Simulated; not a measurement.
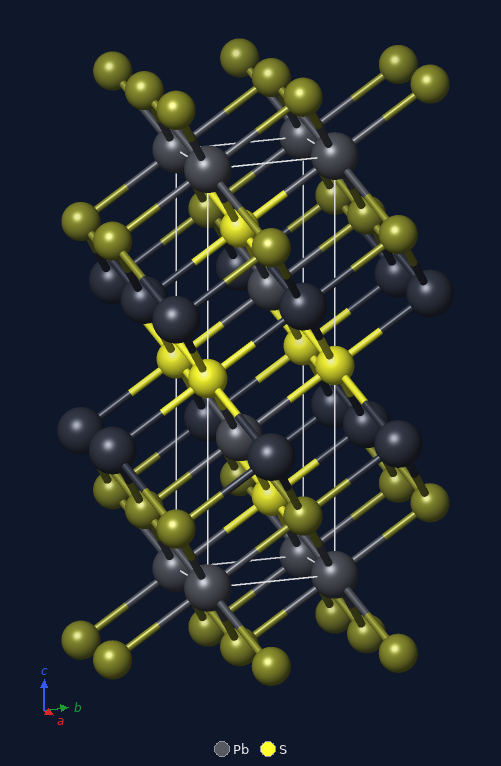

This ball-and-stick model is shown slightly off an axis. The conventional unit cell is outlined; an atom on or near a face, edge or corner is repeated at each equivalent position. Atoms just outside the outline that bond to atoms inside are added, in fainter colours.

PbS, space group R-3m (No. 166), a = 4.225 Å, b = 4.225 Å, c = 10.607 Å, α = 90.00°, β = 90.00°, γ = 120.00°. It derives from a structure type filled with these elements by a generator (whether the compound takes this form wasn't checked). The cell was then strained or its atoms displaced on purpose. It was run through an electronic-structure code as a DFT input.

This one geometry was computed with an electronic-structure code (DFT, plane waves, PAW) at three levels of theory: PBE, HSE06 and r2SCAN. It was relaxed with r2SCAN and then strained.

How does the band gap change with the level of theory?

PBE: a gap of 0.38 eV, indirect; r2SCAN: a gap of 0.63 eV, indirect; HSE06: a gap of 0.82 eV, indirect.

Collect the results in a table.

| level | cutoff (eV) | k-mesh of the run's cell | gap (eV) | pressure (GPa) |
| --- | --- | --- | --- | --- |
| PBE | 420 | 8×8×8 | 0.38 | -0.4 |
| HSE06 | 420 | 6×6×6 | 0.82 | -1.5 |
| r2SCAN | 500 | 8×8×8 | 0.63 | -1.4 |

Gaps are taken on the k-mesh, the band path or extra points of each run.

Wall time of the runs with 2 atoms in the input: PBE single point, 3.6 s; r2SCAN single point, 10 s; HSE06 single point, 2.5 min. They ran on 2 threads of Arm Neoverse N1. Launch command: `dft run input.yaml --threads 2 --pin off --max-ram 2211MiB --backend cpu --events-out ev --progress --plain --runs-dir out`. The times give a sense of scale, and aren't a controlled comparison. The hosts were shared, and the program was a development build.
